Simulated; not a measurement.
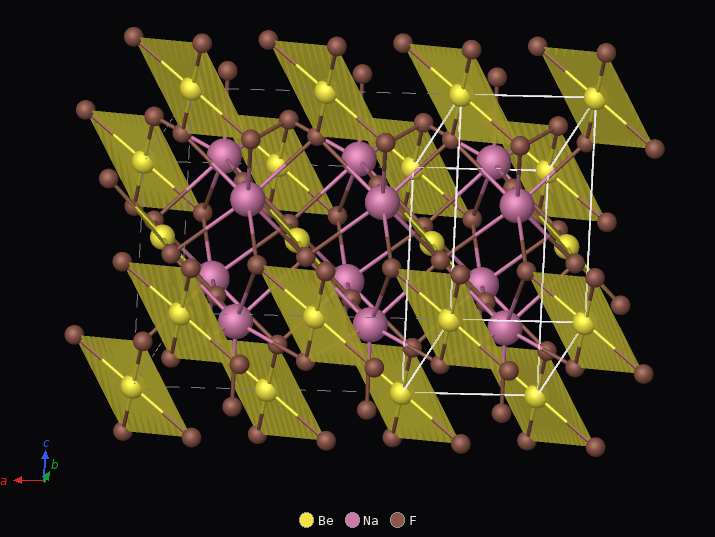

Crystal structure, polyhedral style, seen from a general direction. The picture spans 3×1×1 cells, one conventional unit cell being drawn with solid lines. A few atoms beyond the faces are included.

Na$_{2}$BeF$_{4}$, space group P2_1/c (No. 14), a = 3.26 Å, b = 9.30 Å, c = 5.52 Å, α = 90.00°, β = 92.85°, γ = 90.00°.

All computed values are from DFT, PAW plane waves, PBE. Settings: an energy cutoff of 420 eV, Brillouin-zone sampling on an 8×3×5 mesh, cold smearing of 0.037 eV, no spin polarisation.

> What does the calculation say: metal or gapped?

An insulator at this level, with a gap of 5.80 eV on the k-mesh (the true edges may lie between mesh points, so the gap can be somewhat smaller).

> Give the pressure and its sign.

The computed pressure is -8.1 GPa (stretched: it would shrink). The stress isn't hydrostatic: its largest component is 10.1 GPa in size.

Shown is a generated cell, made by putting these elements into a known structure type (the compound may or may not exist in this form), as it stood before any relaxation. A calculation with the program used it as input.

At this level of theory the cell isn't at rest (stretched, at -8 GPa and force components up to 1.9 eV/Å), so its distances can differ from those at equilibrium, the more so the softer the solid.

Time and hardware: the run behind this (14 atoms in its input) took 1.9 min (wall time) on one thread (processor not recorded). The program was a development build.
